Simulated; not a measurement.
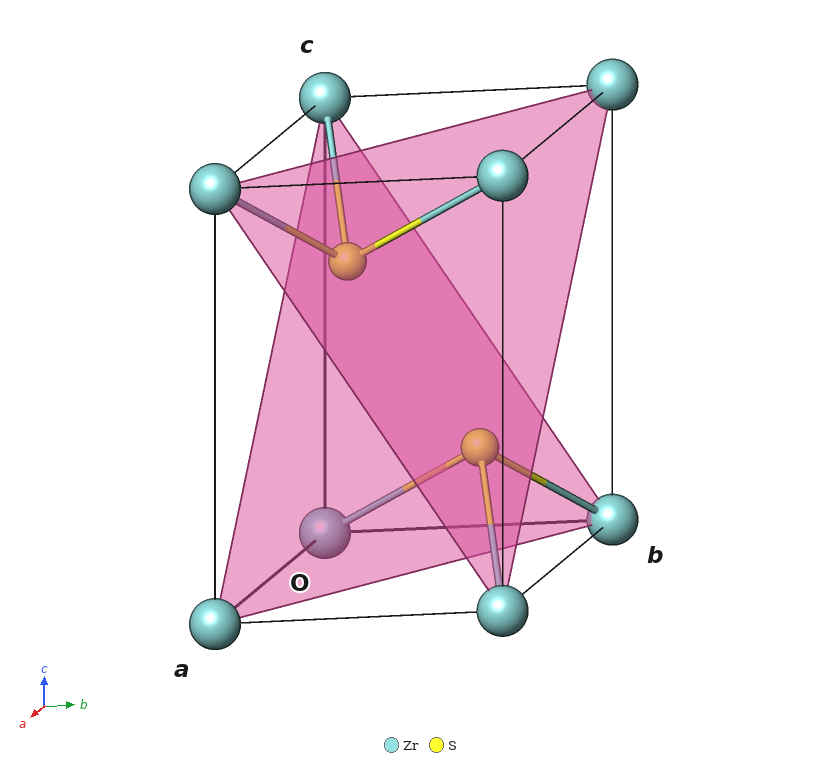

For ZrS2, the input geometry of an electronic-structure calculation (not necessarily at equilibrium); the starting structure was generated, so it need not be a known form of this composition: every member of one family of equally spaced planes, hx + ky + lz = a whole number, that cuts the unit cell is shaded (one member passes through the origin O, touching the cell only at an edge or corner). Geometry calculated from the standardised cell; symmetry tolerance 0.002 Å.

a = 3.674 Å, b = 3.674 Å, c = 5.857 Å, α = 90.00°, β = 90.00°, γ = 120.00°.

> What are the Miller indices?

(1 1 1), in four indices (1 1 −2 1); the opposite sign names the same planes. The member next to the origin meets the axes a at 1, b at 1, c at 1.

> What is the spacing?

d = 1.753 Å.

> Which atoms of the cell lie in these planes (within 0.03 Å)?

The Zr atom.

The PBE single point behind this (3 atoms in its input) needed 1 s of wall time on 4 threads of Arm Neoverse N1, with a peak memory of 0.36 GiB. The host was shared, so the time is rough. The program was a development build.
